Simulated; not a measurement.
```cif
data_structure
_symmetry_space_group_name_H-M 'P 1'
_symmetry_Int_Tables_number 1
_cell_length_a 3.2964
_cell_length_b 3.2964
_cell_length_c 7.3903
_cell_angle_alpha 90.000
_cell_angle_beta 90.000
_cell_angle_gamma 120.000
_cell_volume 69.55
loop_
_atom_site_label
_atom_site_type_symbol
_atom_site_fract_x
_atom_site_fract_y
_atom_site_fract_z
_atom_site_occupancy
W1 W 0.00000 0.00000 0.00000 1
Se1 Se 0.33333 0.66667 0.76725 1
Se2 Se 0.66667 0.33333 0.23275 1
```

Space group P-3m1; a structure generated by program, which may or may not match a known phase.

Theory: DFT PBE, scalar-relativistic, plane waves, PAW.

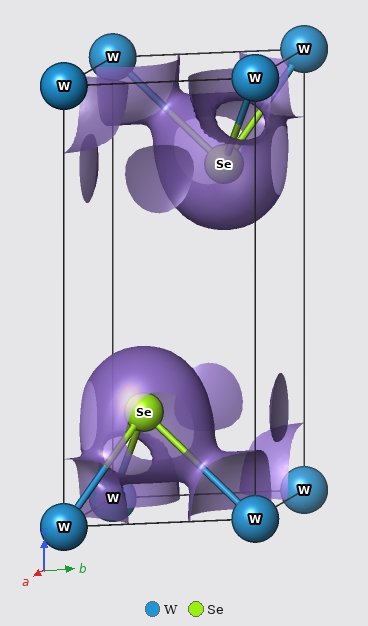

WSe₂. Isosurface of the valence pseudo-density at 0.4 e/Å³ (purple), seen slightly off an axis. Sticks mark near contacts.

The density is the valence pseudo-density of a PAW calculation; it isn't the true density close to the nuclei.

Q: Which contacts does the surface bridge?

A: At this value the density is joined into sheets; it holds about 85 % of the electrons treated as valence (semicore included). It bridges the shortest W–Se (2.57 Å) contacts, where the density stays above the isovalue. On the grid the lowest density along these lines, outside the cores, is 0.5 e/Å³ (W–Se, 2.57 Å).

Q: Metal or insulator at this level of theory?

A: It has no gap at the Fermi level in this calculation; for some compounds with open d or f shells that is a failure of the functional, or of the magnetic order tried, and not a property.

Cost: the PBE cell relaxation behind this (3 atoms in its input) took 79 s of wall time on one thread of AMD EPYC 7R43 (Zen 3), with a peak memory of 0.65 GiB. The command was `dft run input.yaml --threads 1 --pin off --max-ram 2560MiB --backend cpu --events-out ev --progress --plain --runs-dir out`. The host was shared with other jobs. The program was a development build.
